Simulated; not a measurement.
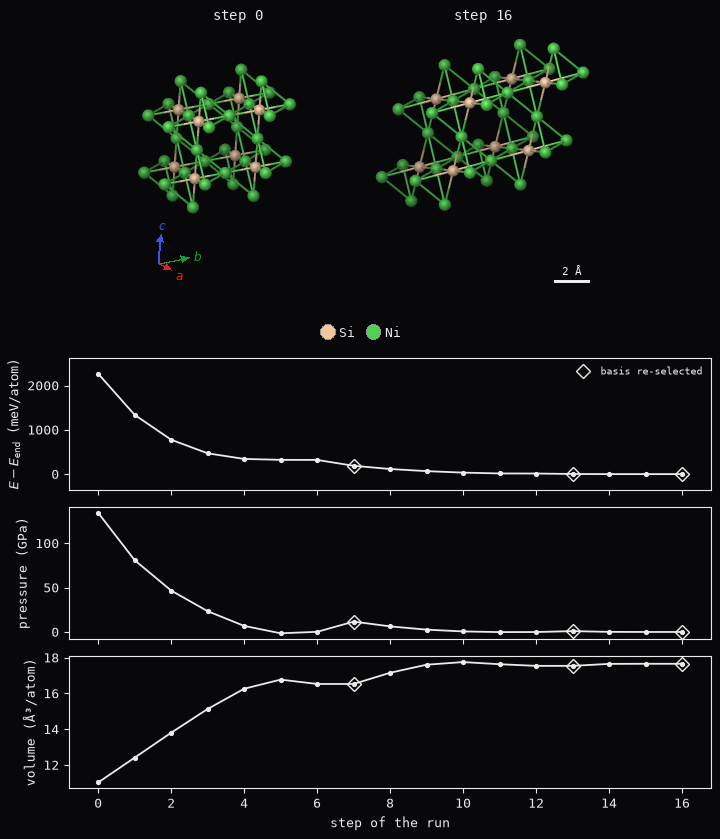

First and last geometry of a relaxation of a crystal of SiNi3 (a generated structure, set up in R-3m) (coarse preliminary run), with the history of the run. A ball-and-stick model of the cell of the calculation, seen slightly off an axis.

The calculation used DFT PBE, scalar-relativistic, plane waves, PAW.

Input file:
```yaml
crystal:
  lattice:
    - [2.27779399, 1.31508497, 2.4530725]
    - [-2.27779399, 1.31508497, 2.4530725]
    - [0.0, -2.63016995, 2.4530725]
  atoms:
    - { symbol: Si, position: [0.0, 0.0, 0.0] }
    - { symbol: Ni, position: [0.0, 0.0, 0.5], spin: -2.0 }
    - { symbol: Ni, position: [0.5, 0.0, 0.0], spin: 2.0 }
    - { symbol: Ni, position: [0.0, 0.5, 0.0], spin: -2.0 }
basis:
  ecutwfc: 420
kpoints:
  mp_grid: { grid: [6, 6, 6] }
hamiltonian:
  xc: pbe
scf:
  occupations: { method: gaussian, width: 0.1 }
  lower_state_search: "off"
output:
  forces: true
  stress: true
  eigenvalues: true
  populations: true
magnetization:
  spin_polarized: true
relax:
  adjacent_minimum: "off"
  f_tol: 0.04
  max_steps: 70
  cell: { stress_tol: 0.4 }
```

Run as
```bash
dft run input.yaml --threads 1 --pin off --max-ram 2560MiB --backend cpu --events-out ev --progress --plain --runs-dir out
```

Q: Read the history and describe the run.

A: It converged. After 13 accepted moves (16 points after the start) the energy has fallen by 2265 meV per atom. All forces vanish by symmetry, so only the cell relaxes. The pressure goes from 134.27 to 0.03 GPa. At 3 points the geometry stayed and the basis and grid were re-selected for the new cell (energy shift of 132 meV per atom at most each time). No atom moves by more than 0.005 Å relative to the cell. The drawn cell changes as follows: a = b = c 3.597 → 4.547 Å (+26.4 %), α 78.6° → 62.8°, β 78.6° → 62.8°, γ 78.6° → 62.8°; the volume changes by +60.2 %. Near-neighbour distances that change, for instance: Si1–Ni2 1.798 → 2.273 Å, Ni2–Ni3 2.278 → 2.370 Å. Bond angles that change, for instance: Ni2–Si1–Ni3 78.6° → 62.8°, Ni2–Si1–Ni3 101.4° → 117.2°, Si1–Ni3–Ni2 129.3° → 121.4°. The space group stays R-3m (No. 166). The program noted that the starting moments weren't kept.

Run time: a run of the PBE cell relaxation behind this (4 atoms in its input) needed 7.3 min of wall time on one thread of Arm Neoverse V1, with a peak memory of 0.56 GiB. The host was shared with other jobs. The program was a development build.
